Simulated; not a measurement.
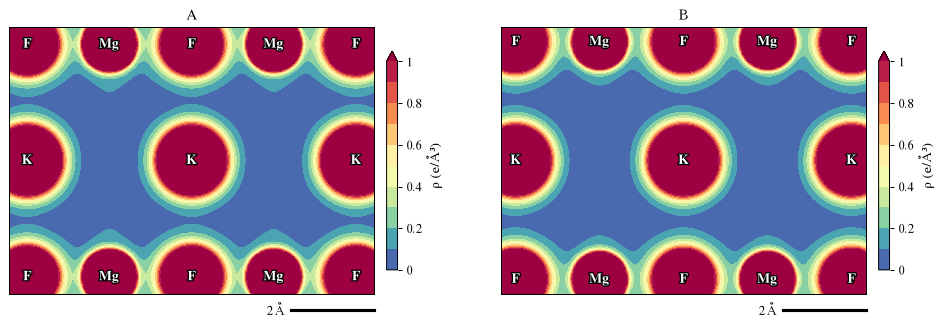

KMgF3. The valence electron density of two cells that differ in size, on the (011̄) plane of each (indices in the axes of the calculation cell), at one length scale and on one colour scale; one has 12.1 and the other 12.9 Å³ an atom.

Space group Pm-3m; a generated structure, not necessarily the stable one.

Method: DFT PBE, scalar-relativistic, plane waves, PAW.

In a PAW calculation such maps are meaningful between the atoms, not at the nuclei.

The larger cell:

```yaml
crystal:
  lattice:
    - [4.01419, 0.00000, 0.00000]
    - [0.00000, 4.01419, 0.00000]
    - [0.00000, 0.00000, 4.01419]
  atoms:
    - { symbol: K, position: [0.50000, 0.50000, 0.50000] }
    - { symbol: Mg, position: [0.00000, 0.00000, 0.00000] }
    - { symbol: F, position: [0.50000, 0.00000, 0.00000] }
    - { symbol: F, position: [0.00000, 0.50000, 0.00000] }
    - { symbol: F, position: [0.00000, 0.00000, 0.50000] }
```

The smaller cell: a = 3.930 Å, b = 3.930 Å, c = 3.930 Å, α = 90.00°, β = 90.00°, γ = 90.00°.

**Which is the denser cell? Describe the effect of the change.**

Panel A is the smaller cell, by 6 % in volume. From the larger cell to the smaller, K–F goes from 2.84 to 2.78 Å, and the density at its midpoint from 0.08 to 0.09 e/Å³; Mg–F goes from 2.01 to 1.96 Å, and the density at its midpoint from 0.34 to 0.37 e/Å³; the pressure goes from 2.1 to 8 GPa; the Kohn–Sham gap goes from 7.2 eV to 7.7 eV.

Run times: of two timed runs behind this (PBE single point; inputs of 5 atoms), the shorter took 4.8 s of wall time and the longer 5 s, on one thread of Arm Neoverse N1. Launch command: `dft run input.yaml --threads 1 --pin off --max-ram 2560MiB --backend cpu --events-out ev --progress --plain --runs-dir out`. The hosts were shared, so the times are rough. The program was a development build.
